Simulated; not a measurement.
**Density-of-states calculation of EuAgP**

The run: density-of-states calculation of EuAgP (6 atoms in the cell). Method and program: DFT with PBE, PAW plane waves, Ueff = 6.58 eV on Eu f, spin-polarised.

The structure is a deliberately distorted cell. Figures and captions count atoms from 1; the log counts them from 0 in places.

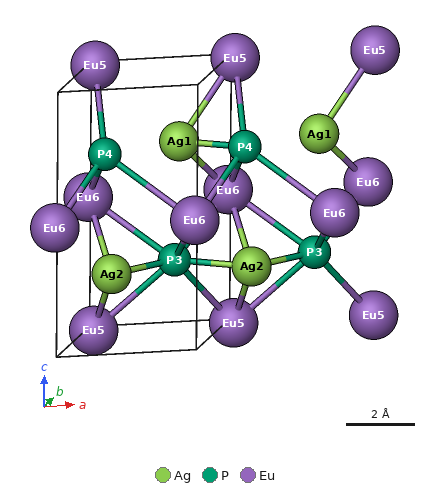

Figure 1. The structure as given in the input (ball-and-stick view of the cell of the calculation, set on other vectors, repeated 2 × 1 × 1, seen slightly off an axis; atoms are numbered from 1 in the order of the input).

Input file:
```yaml
crystal:
  lattice:
    - [2.108826, 3.759563, 0.054347]
    - [-2.198084, 3.811096, 0.039419]
    - [0.027366, 0.099243, 8.015958]
  atoms:
    - { symbol: Ag, position: [0.380875, 0.290725, 0.716287] }
    - { symbol: Ag, position: [0.712145, 0.708626, 0.256647] }
    - { symbol: P, position: [0.334027, 0.313787, 0.272774] }
    - { symbol: P, position: [0.58168, 0.738289, 0.721194] }
    - { symbol: Eu, position: [0.955299, 0.949517, 0.994759] }
    - { symbol: Eu, position: [0.960782, 0.009421, 0.491637] }
kpoints:
  mp_grid: { grid: [5, 5, 3], shift: [0.0, 0.0, 0.5] }
magnetization:
  spin_polarized: true
scf:
  occupations: { method: fermi_dirac, width: 0.0696 }
  lower_state_search: "off"
  max_iter: 200
hamiltonian:
  pseudopotentials: { kind: paw }
  xc: pbe
  hubbard: { projectors: atomic, sites: [{ species: Eu, l: f, u_eff: 6.58 }] }
basis:
  ecutwfc: 420
  fft_grid_basis: typed
output:
  forces: true
  stress: true
  eigenvalues: true
  bader: true
  populations: true
  elf: true
  write_potential: true
  volumetric_format: npy
  dos:
    e_range: [-12, 8]
    de: 0.05
    projected: { site_lists: { Ag: [Ag], Eu: [Eu], P: [P] } }
checkpoint:
  read: saved_state
```

What the program printed:
```
Warning: checkpoint.read: basis.xc_grid differs: saved 1, current 2 (points along each axis for each point of the dense box; where the key is left out runs that use forces, runs that use the stress, dielectric runs by a finite field, finite-displacement phonons, runs of phonons.displacement_patterns under a GGA or a meta-GGA, phonons by method: dfpt, dielectric runs by the response, runs on support functions, runs on PAW files under a meta-GGA or a hybrid on one, runs at kind: all_electron or under a hybrid on a GGA, runs under a text's formulas of a gradient, and runs on PAW files that evaluate rPW86 or Becke's exchange or LYP's correlation can take a finer level, which can go by the root key accuracy; a number is taken as typed: the saved number, typed, holds this deck to the state's level, where the deck is accepted there); the SCF iterates at this deck's level from the saved density; a trajectory continued from that state goes on on another energy surface; basis.xc_grid: 1, typed and accepted, keeps it on the saved one
band count auto-derived: 54 (N_el = 82.0; filled up to band 41; 50 by the electrons, moments and atoms)
Engine: dft, x86_64-unknown-linux-gnu
Pseudopotentials: kind: paw
Pseudopotential: Ag, paw, valence charge 19, recommended cutoff 420 eV (normal), Ag.paw
Pseudopotential: P, paw, valence charge 5, recommended cutoff 420 eV (normal), P.paw
Pseudopotential: Eu, paw, valence charge 17, recommended cutoff 420 eV (normal), Eu.paw
Functional definition: PBE
  parameter kappa = 0.804
  parameter beta = 0.06672455060314922
  exchange = pbe_x(kappa = kappa, mu = beta*pi^2/3)
  correlation = pbe_c(beta = beta)
Crystal: 6 atoms, lattice volume = 130.645 Å³
Basis set: ecut = 420 eV, 2567 PW (Γ), exchange–correlation on 60×60×108 points (8 copies of the dense FFT grid, shifted against one another)
Bands: 54, of which v1, the nominal top of the filled ones, is band 41 counted from 1 (40 counted from 0)
Symmetry: 1 space group operations
Space group: P1 (ITA 1), of the structure as read, at distance tolerance 5.1e-5 Å
k-points: 38 of 75 (time reversal used)
Non-local potential: Ag, projectors of the file, l = 0: 3, l = 1: 2, l = 2: 2, l = 3: 1
Non-local potential: P, projectors of the file, l = 0: 2, l = 1: 2, l = 2: 2
Non-local potential: Eu, projectors of the file, l = 0: 3, l = 1: 2, l = 2: 2, l = 3: 3
PAW form: soft (Blöchl's): semilocal exchange-correlation on the pseudo side does not see the compensation charge
PAW one-centre angular grid: Ag, 590 points (default); XC on 64 Gauss nodes
PAW one-centre angular grid: P, 110 points (default); XC on 64 Gauss nodes
PAW one-centre angular grid: Eu, 590 points (default); XC on 64 Gauss nodes
Initial density: read from a saved state, or passed on in memory by an earlier SCF of this step, an earlier step, the calling program or the single point that the run made first
Initial wavefunctions: pseudopotential atomic-orbital guess
Functional: x = pbe(κ = 0.804, μ = 0.2195149727645171), c = pbe(β = 0.06672455060314922)
iter 1 solved again at ethr=3.61e-6 eV; its pass at ethr=3.10e-3 eV (dr2=2.96e-3 eV) is discarded
SCF iter   1: F=—  HF=-34226.923721 eV  |F-HF|=—  |Δ(HF+E_count)|=         —  Δρ=6.25e-3 (↑6.25e-3 ↓4.59e-3)  dr2=2.71e-3  dr2_m=3.40e-2  M=14.007 μB ∫|m|=14.334 μB  β_m=0.30  ethr=3.61e-6  ⟨swp⟩=3.8  Hψ=30385  notcnv=0
preconditioner: auto → Resta (q_TF=auto, 2.525 Å⁻¹)  ε∞=5.7  [insulator: Δε(μ)=0.185 eV  Ē_g=11.833 eV  σ=0.070 eV  W_gap=0.54  n_scr=36 (ndim 8)  ℏωp=25.6 eV  f_vac=0.000  D(μ)=0.47/eV (n_scr^D=2)  ε∞_Penn≈5.7]
spin=Collinear: Resta preconditioning applied to the charge; magnetization (m = ρ↑ − ρ↓) channel mixes plain (no charge-response kernel on spin).
SCF iter   2: F=—  HF=-34227.169202 eV  |F-HF|=—  |Δ(HF+E_count)|=   2.45e-1  Δρ=4.39e-3 (↑4.39e-3 ↓3.22e-3)  dr2=1.08e-3  dr2_m=1.68e-2  M=14.007 μB ∫|m|=14.335 μB  β_m=0.64  ethr=3.30e-6  ⟨swp⟩=2.3  Hψ=7607  notcnv=0
SCF iter   3: F=—  HF=-34227.517985 eV  |F-HF|=—  |Δ(HF+E_count)|=   3.49e-1  Δρ=4.58e-4 (↑4.58e-4 ↓2.54e-4)  dr2=8.05e-4  dr2_m=6.99e-5  M=14.009 μB ∫|m|=14.350 μB  β_m=0.56  ethr=1.32e-6  ⟨swp⟩=3.0  Hψ=9504  notcnv=0
SCF iter   4: F=—  HF=-34227.518757 eV  |F-HF|=—  |Δ(HF+E_count)|=   7.72e-4  Δρ=2.00e-4 (↑2.00e-4 ↓1.09e-4)  dr2=2.38e-4  dr2_m=1.50e-5  M=14.009 μB ∫|m|=14.350 μB  β_m=0.78  ethr=9.82e-7  ⟨swp⟩=2.3  Hψ=6840  notcnv=0
SCF iter   5: F=—  HF=-34227.519076 eV  |F-HF|=—  |Δ(HF+E_count)|=   3.19e-4  Δρ=1.36e-4 (↑1.36e-4 ↓4.33e-5)  dr2=4.82e-5  dr2_m=5.73e-6  M=14.009 μB ∫|m|=14.354 μB  β_m=0.68  ethr=2.91e-7  ⟨swp⟩=2.0  Hψ=6807  notcnv=0
SCF iter   6: F=—  HF=-34227.519068 eV  |F-HF|=—  |Δ(HF+E_count)|=   7.94e-6  Δρ=3.01e-5 (↑3.01e-5 ↓2.74e-5)  dr2=3.05e-6  dr2_m=3.54e-7  M=14.009 μB ∫|m|=14.354 μB  β_m=0.74  ethr=5.87e-8  ⟨swp⟩=2.0  Hψ=6477  notcnv=0
SCF iter   7: F=—  HF=-34227.519070 eV  |F-HF|=—  |Δ(HF+E_count)|=   1.44e-6  Δρ=2.09e-5 (↑2.09e-5 ↓8.84e-6)  dr2=2.00e-6  dr2_m=1.22e-7  M=14.009 μB ∫|m|=14.355 μB  β_m=0.68  ethr=3.72e-9  ⟨swp⟩=2.0  Hψ=6969  notcnv=0
SCF iter   8: F=—  HF=-34227.519070 eV  |F-HF|=—  |Δ(HF+E_count)|=   3.38e-7  Δρ=7.39e-6 (↑7.39e-6 ↓4.63e-6)  dr2=4.38e-7  dr2_m=1.14e-8  M=14.009 μB ∫|m|=14.355 μB  β_m=0.80  ethr=2.43e-9  ⟨swp⟩=2.0  Hψ=6737  notcnv=0
SCF iter   9: F=-34227.519070 eV  HF=-34227.519070 eV  |F-HF|=2.61e-8  |Δ(HF+E_count)|=   4.46e-8  Δρ=3.89e-6 (↑3.89e-6 ↓2.57e-6)  dr2=4.53e-8  dr2_m=3.32e-9  M=14.009 μB ∫|m|=14.355 μB  ethr=1.22e-10  ⟨swp⟩=13.3  Hψ=34089  notcnv=0
SCF 1 converged in 9 iterations: F = -34227.519070 eV  dr2 = 4.53e-8
  greatest PAW one-centre occupation: 1.000 electrons in one spin orbital (limit 2), on the Ag atom at site 1 (counted from 0), in its partial waves of l = 0
```

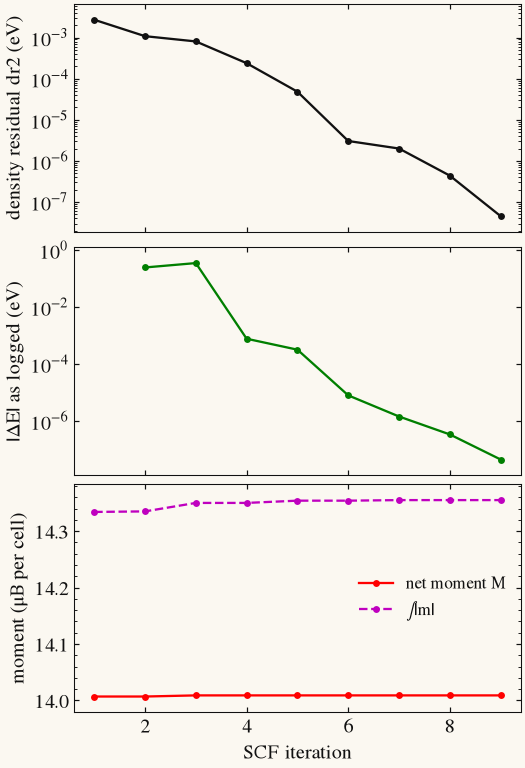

Figure 2. Convergence of the self-consistent field: density residual dr2, size of the energy change and magnetic moment against the SCF iteration. The residual falls at every step. The net moment stays at 14.0 μB per cell.

```
SCF converged after 9 iterations
Magnetization: 14.0088 μB (48.0044 up, 33.9956 down)
Absolute magnetization: 14.3578 μB (∫|ρ↑−ρ↓|, with the PAW one-centre terms)
Spin contamination: 0.0423 ħ² per cell (⟨S²⟩ above its minimum at these occupations)
Per-site moments (μB) at R_I (Å): [(-0.011460665406265207, 0.8756194044534277), (-0.01090851867280777, 0.95214655849498), (-0.05079745442497473, 0.95214655849498), (-0.04417426104514328, 0.8756194044534277), (6.839840704174496, 1.1353240961384525), (6.810980287448104, 1.145851939960168)]
Free energy (F): -34227.519070 eV
Harris-Foulkes:  -34227.519070 eV  (|F-HF|=2.61e-8)
Internal energy: -34227.510907 eV  (E = F + TS)
E sigma→0 (E₀):  -34227.514988 eV
Entropy (-TS):   -0.008163 eV (-1.360 meV/atom)
Fermi energy:    12.979270 eV
--- Per-component energies (eV) ---
  E_band       = -585.699381
  E_kinetic    = 1908.244882
  E_local      = -10035.645805  (includes V_loc(G=0)·N_el)
  E_nonlocal   = 1185.201605
  E_hartree    = 4347.506053
  E_xc         = -852.536594
  E_vxc        = -1004.436964  (∫ρ·V_xc dr)
  E_hubbard    = 0.371354  (on-site DFT+U / exact-exchange correction)
  E_vhub       = -45.189785  (the Hubbard potential's part of the band-sum identity)
  E_paw        = -21724.000785  (= ΣΔE_a)
  E_vpaw       = -1288.879835  (= ΣTr[D̂ρ^β])
  E_aug_tail   = 0.000624  (compensation charges beyond the density's cutoff)
  E_ewald      = -9056.652242
  E_smearing   = -0.008163  (= −TS)
  E_closure    = 0.000000  (closes the sum)
  Σ components = -34227.519070   (vs F -34227.519070, Δ=0.00e0)
--- Forces (eV/Å), atoms counted from 1 ---
  atom   1  Ag    -4.33369080     1.68348241     0.84890273
  atom   2  Ag     0.33451955    -2.95263512    -0.02629362
  atom   3  P     -0.66607198     1.04988442    -0.55337016
  atom   4  P      3.73431633    -2.45636104     0.67943347
  atom   5  Eu     0.14110347     1.34000893    -0.83035115
  atom   6  Eu     0.78979111     1.33563075    -0.11830745
  max |Σ_I F_I| component: 3.23e-5 eV/Å
--- Stress (GPa, compression-positive) ---
       16.375223      -3.059322      -0.151029
       -3.059322      10.711990      -1.764353
       -0.151029      -1.764353       8.732018
  P = ⅓ Tr σ = 11.9397 GPa (119.397 kbar)
--- Band table (eV; the first three rows and the last of 76) ---
  k-point 0 ↑: bands = ["-80.2591", "-80.2210", "-43.8374", "-43.7671", "-43.7521", "-43.7071", "-43.6647", "-43.6191", "-27.7504", "-27.2040", "-6.7942", "-6.6334", "-6.5911", "-6.3057", "-6.1503", "-6.1026", "1.5231", "2.1117", "6.2774", "6.3641", "6.5948", "6.7173", "6.9801", "7.1617", "7.1962", "7.2530", "7.4637", "7.6121", "8.7446", "10.2526", "10.4082", "10.4522", "10.4657", "10.5500", "10.5559", "10.5911", "10.6606", "10.8463", "10.9070", "10.9311", "11.0235", "11.0303", "11.0637", "11.5098", "11.9662", "12.0079", "12.8346", "13.0309", "13.8158", "13.9605", "14.3747", "14.5374", "14.9807", "15.4142"]
  k-point 1 ↑: bands = ["-80.2591", "-80.2210", "-43.8374", "-43.7671", "-43.7521", "-43.7071", "-43.6647", "-43.6191", "-27.7505", "-27.2041", "-6.7694", "-6.6270", "-6.5907", "-6.3405", "-6.1505", "-6.1040", "1.6815", "1.9490", "6.2849", "6.3721", "6.6088", "6.6783", "6.9695", "7.1662", "7.1962", "7.2566", "7.3853", "7.4727", "9.6487", "9.8362", "10.4041", "10.4464", "10.4791", "10.5492", "10.5534", "10.5912", "10.7359", "10.7708", "10.8800", "10.8955", "11.0129", "11.0286", "11.0643", "11.3334", "11.7336", "12.0922", "12.6030", "12.8302", "14.0441", "14.3078", "14.6086", "14.9231", "15.2309", "15.6092"]
  k-point 2 ↑: bands = ["-80.2591", "-80.2211", "-43.8375", "-43.7672", "-43.7520", "-43.7070", "-43.6646", "-43.6191", "-27.7487", "-27.2020", "-6.7866", "-6.6600", "-6.6167", "-6.2976", "-6.1675", "-6.1567", "1.8284", "2.2651", "6.1788", "6.2746", "6.7634", "6.8538", "6.9210", "7.0005", "7.2613", "7.3045", "7.4636", "7.7054", "9.3720", "9.7994", "9.9892", "10.3826", "10.4575", "10.4883", "10.5262", "10.5551", "10.5977", "10.6887", "10.7650", "10.8799", "10.9652", "11.0166", "11.0277", "11.0781", "11.3141", "11.8352", "12.1234", "12.3517", "13.6678", "14.2406", "14.6923", "15.3775", "15.8719", "16.0998"]
  k-point 37 ↓: bands = ["-80.2678", "-80.2302", "-43.8505", "-43.7798", "-43.7592", "-43.7139", "-43.6715", "-43.6275", "-24.5993", "-24.0818", "-4.4880", "-4.4355", "-4.3481", "-4.1257", "-3.9884", "-3.8923", "2.2447", "2.6310", "6.3051", "6.4605", "6.8655", "6.9910", "7.2697", "7.2980", "7.4868", "7.5272", "7.6710", "7.8783", "8.5573", "9.3696", "9.7900", "10.4353", "11.2494", "11.5362", "13.9173", "14.5748", "15.4690", "16.2049", "16.9020", "17.3189", "17.4594", "18.1168", "18.3866", "18.8342", "19.3712", "19.8178", "20.0833", "20.3395", "20.4737", "20.8969", "21.0286", "21.3292", "21.5542", "21.6733"]
Occupation matrices written to [file]
--- Löwdin populations: 6 sites ---
  site symbol       q [e]    m [muB]
     0     Ag     18.3546    -0.0087
     1     Ag     18.3452    -0.0091
     2      P      5.6019    -0.1001
     3      P      5.6021    -0.1041
     4     Eu     16.7288     7.1144
     5     Eu     17.0126     7.0773
  spilling = 0.004328 (of n_electrons = 82.000000)
--- Bader charges: 6 sites ---
  site symbol  charge [e]  shift [e]    m [muB]
     0     Ag     -0.2640     0.0049     0.0430
     1     Ag     -0.2358     0.0036     0.0448
     2      P     -1.0227     0.0036    -0.0230
     3      P     -1.0026     0.0049    -0.0273
     4     Eu      1.2822     0.0000     7.0119
     5     Eu      1.2429     0.0000     6.9593
  estimated error of the sums over rays = 8.2e-4 e
```

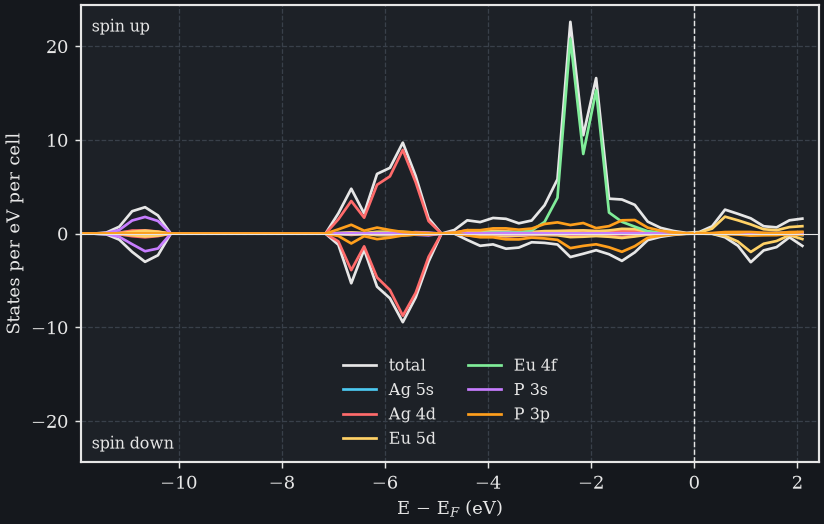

Figure 3. Density of states (projected on Löwdin-orthogonalised atomic shells), with energies from the Fermi level. The curves stop near 2.1 eV above the Fermi level, where the computed bands end.

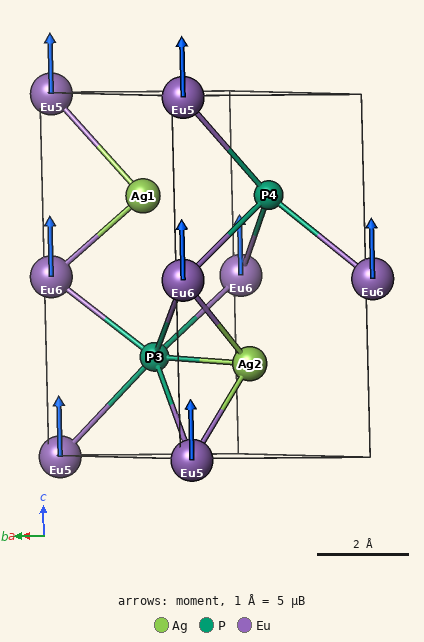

Figure 4. Magnetic moments of the sites as blue arrows (ball-and-stick view of the cell of the calculation, set on other vectors, seen at an oblique angle; atoms are numbered from 1 in the order of the input); small moments hardly show. The run is collinear, so the axis drawn is arbitrary. Site moments: Eu5 (6.84 μB); Eu6 (6.81 μB); P3 (−0.05 μB). They are counted near the atoms and needn't add up to the moment of the cell.

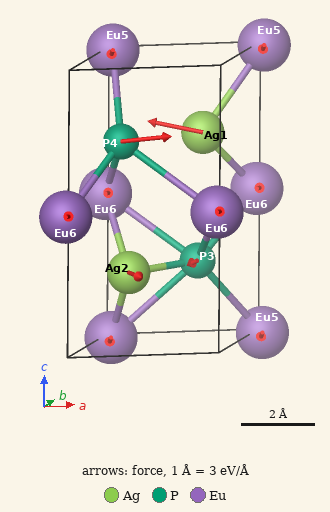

Figure 5. Forces on the atoms as red arrows (ball-and-stick view of the cell of the calculation, set on other vectors, seen slightly off an axis; atoms are numbered from 1 in the order of the input). The largest act on Ag1 (4.73 eV/Å); P4 (4.52 eV/Å); Ag2 (2.97 eV/Å); Eu5 (1.58 eV/Å), among others. The geometry is not a stationary point of this energy.

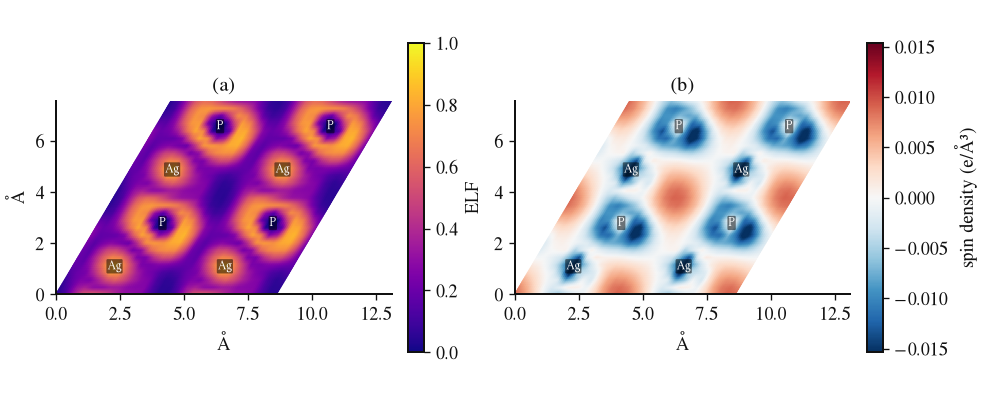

Figure 6. (a) electron localisation function; (b) spin density on the plane of lattice vectors 1 and 2 of the input at fractional height 0.716 along vector 3, 2 × 2 cells, interpolated from points about 0.3 Å apart. The plane passes within 0.2 Å of Ag and P sites. The fields are smooth PAW fields, not the true ones close to the nuclei.

Results in brief:

- outcome: converged
- space group (tolerance 0.01 Å): P1 (1)
- electrons treated: 82
- free energy: −34227.5191 eV
- Fermi energy: 12.979 eV
- net moment of the cell: 14.01 μB
- integrated absolute moment: 14.36 μB
- pressure: 11.94 GPa
- largest force (length of the vector): 4.726 eV/Å
- hardware: 1 thread of an x86-64 CPU, shared host
- wall time: 92 s
- peak memory: 0.86 GiB

Notes:

DFT+U on an f shell has many self-consistent states, and spin–orbit coupling is left out here.
